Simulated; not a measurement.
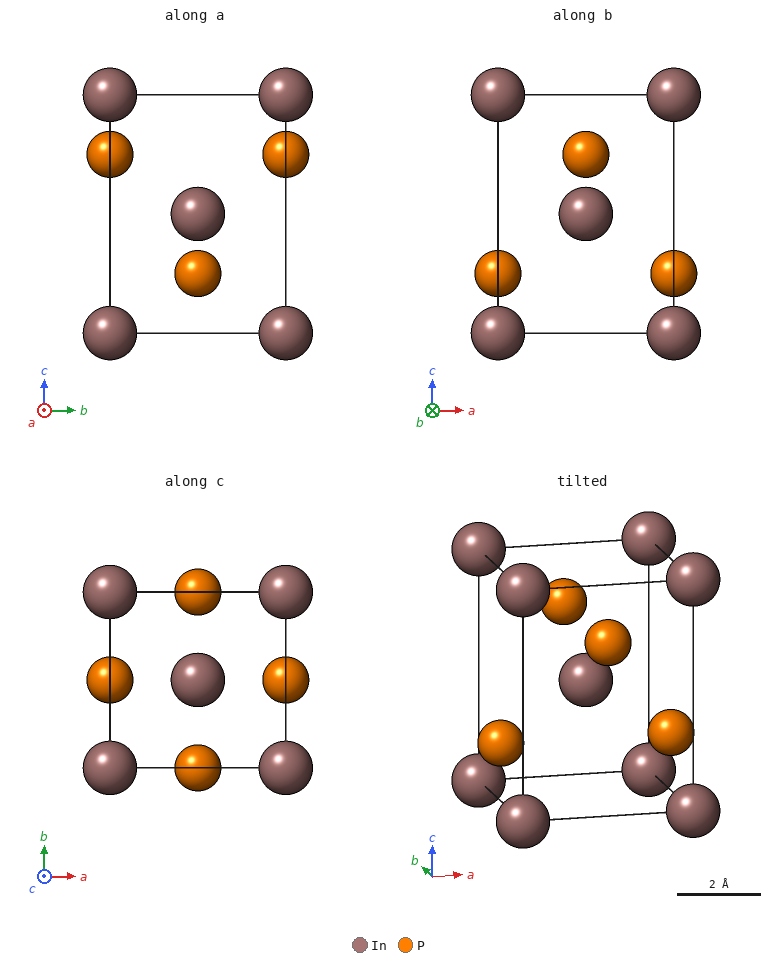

The structure above is drawn in spheres-only style and viewed along the a axis, along the b axis, along the c axis and slightly off an axis. The wireframe shows the conventional unit cell.

Lattice parameters: a = 4.2608 Å, b = 4.2608 Å, c = 5.7743 Å, α = 90.000°, β = 90.000°, γ = 90.000°.

Reconstruct the structure as a CIF with its space group and independent sites.

Answer.
```cif
data_structure
_symmetry_space_group_name_H-M 'I -4 m 2'
_symmetry_Int_Tables_number 119
_cell_length_a 4.2608
_cell_length_b 4.2608
_cell_length_c 5.7743
_cell_angle_alpha 90.000
_cell_angle_beta 90.000
_cell_angle_gamma 90.000
_cell_volume 104.83
loop_
_atom_site_label
_atom_site_type_symbol
_atom_site_symmetry_multiplicity
_atom_site_Wyckoff_symbol
_atom_site_fract_x
_atom_site_fract_y
_atom_site_fract_z
_atom_site_occupancy
In1 In 2 a 0.0000 0.0000 0.0000 1
P1 P 2 c 0.5000 0.0000 0.7500 1
```

Provenance: a structure type filled with these elements by a generator (whether the compound takes this form wasn't checked). The cell was then strained or its atoms displaced on purpose. An electronic-structure calculation with the program was run on it.

The HSE06 single point behind this (2 atoms in its input) took 72 s of wall time on one NVIDIA H100 GPU, with 2 threads of AMD EPYC 7R13 (Zen 3). The host was shared with other jobs. The program was a development build.
